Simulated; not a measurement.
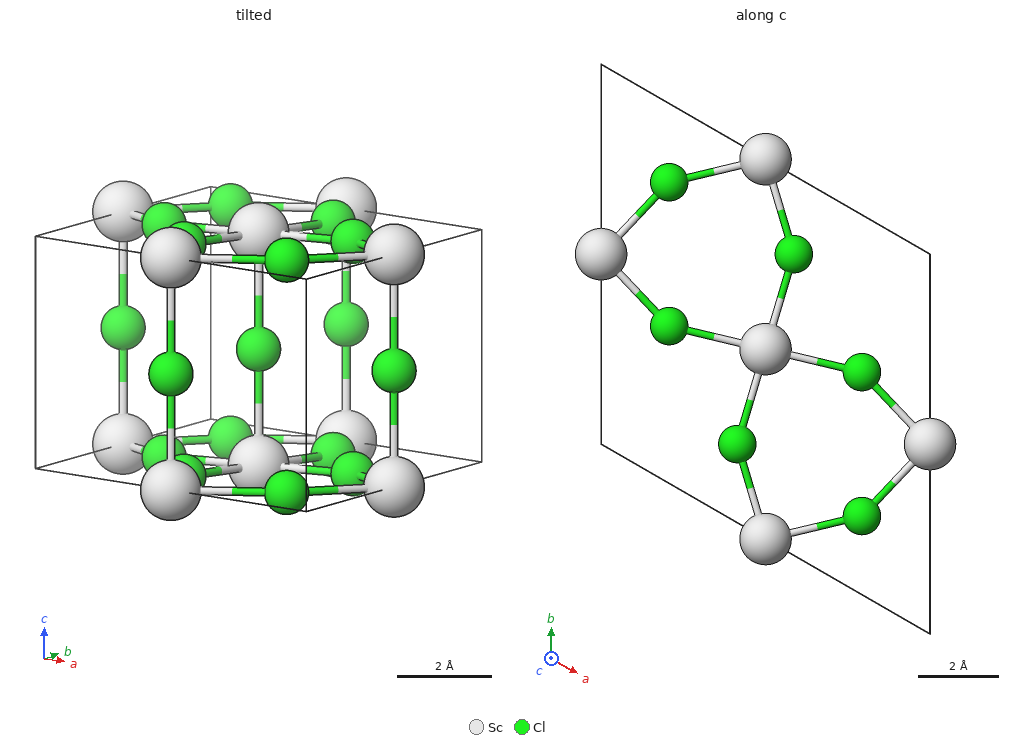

Ball-and-stick drawing of the structure, looking slightly off an axis and along the c axis. Lines trace the edges of the conventional unit cell.

ScCl₃, space group P6/mmm (No. 191), a = 9.585 Å, b = 9.585 Å, c = 4.991 Å, α = 90.00°, β = 90.00°, γ = 120.00°. Its origin is a structure type filled with these elements by a generator (whether the compound takes this form wasn't checked). Earlier steps of the study may have refined or changed the cell and positions. It was the input of a calculation with the program.

This one geometry was computed with an electronic-structure code (DFT, plane waves, PAW) at three levels of theory: PBE, LDA and r2SCAN.

Which level gives the highest pressure at this volume, and what does that say about its equilibrium volume?

Answer. Highest: PBE (0.0 GPa), which points to the largest equilibrium volume. Lowest, with the smallest volume: LDA (-3.0 GPa). Levels within 0.5 GPa of each other can't be told apart.

How does the band gap change with the level of theory?

Answer. LDA: a gap of 2.51 eV, indirect; PBE: a gap of 2.67 eV, indirect; r2SCAN: a gap of 3.08 eV, indirect.

Collect the results in a table.

Answer.
| level | cutoff (eV) | k-mesh of the run's cell | gap (eV) | pressure (GPa) |
| --- | --- | --- | --- | --- |
| PBE | 420 | 3×3×6 | 2.67 | 0.0 |
| LDA | 420 | 3×3×6 | 2.51 | -3.0 |
| r2SCAN | 500 | 3×3×6 | 3.08 | -0.6 |

Gaps are taken on the k-mesh or band path of each run.

Wall time of the runs with 12 atoms in the input: LDA single point, 45 s; PBE single point, 46 s; r2SCAN single point, 81 s. They ran on 4 threads of Arm Neoverse V1. Launch command: `dft run input.yaml --threads 4 --pin off --max-ram 8192MiB --backend cpu --events-out ev --progress --plain --runs-dir out`. This isn't a like-for-like benchmark. The hosts were shared, so the times are rough. The program was a development build.
